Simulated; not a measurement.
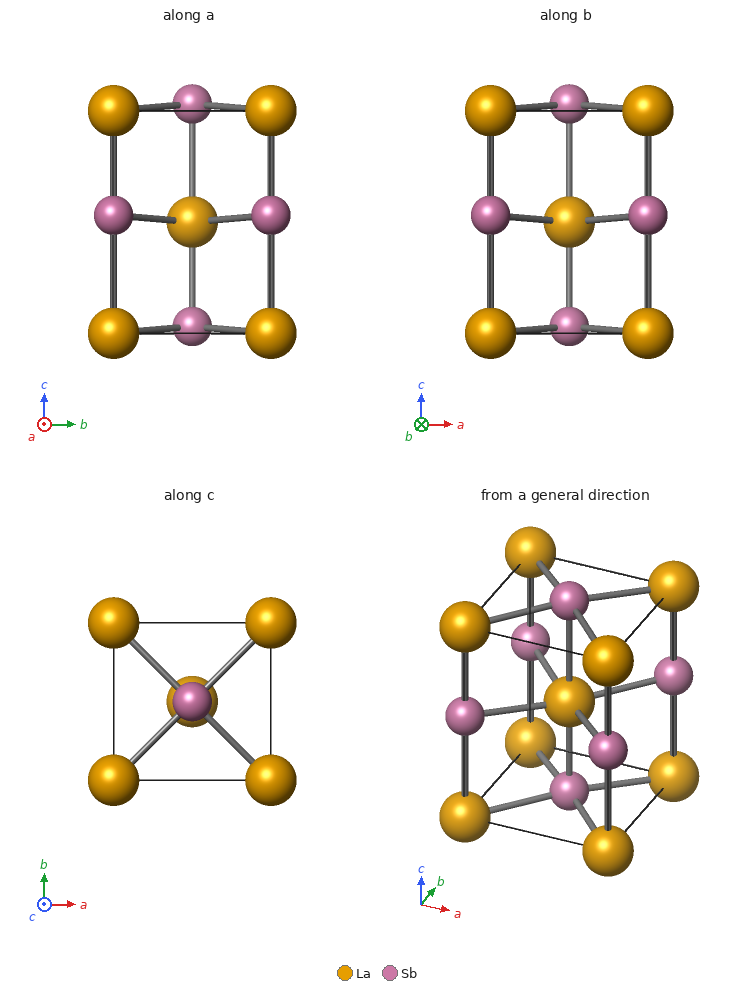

Ball-and-stick drawing of the structure, looking along the a axis, along the b axis, along the c axis and from a general direction. The wireframe shows the conventional unit cell.

Q: Find the formula by counting the atoms in the cell.

A: LaSb. The cell holds 2 La, 2 Sb, counting shared atoms by their share.

Q: Lattice type?

A: Body-centred tetragonal.

Q: Which of the 230 space groups is it?

A: I4mm (No. 107), with La on 2a and Sb on 2a.

Q: Give the coordination environment of La.

A: Six Sb in a distorted octahedral arrangement.

Q: Is the bonded network molecular, chain-like, layered or three-dimensional?

A: The bonds build a three-dimensional framework.

Its origin is a structure type known for this compound. The cell was then strained or its atoms displaced on purpose. It was the input of a calculation with the program.

At this level of theory the cell isn't at rest (force components up to 0.8 eV/Å), so its distances can differ from those at equilibrium, the more so the softer the solid.

Run time: a run of the r2SCAN single point behind this (2 atoms in its input) needed 13 s on 2 threads of Intel Xeon Platinum 8488C (Sapphire Rapids), with a peak memory of 0.75 GiB. The host was shared, and the program was a development build.
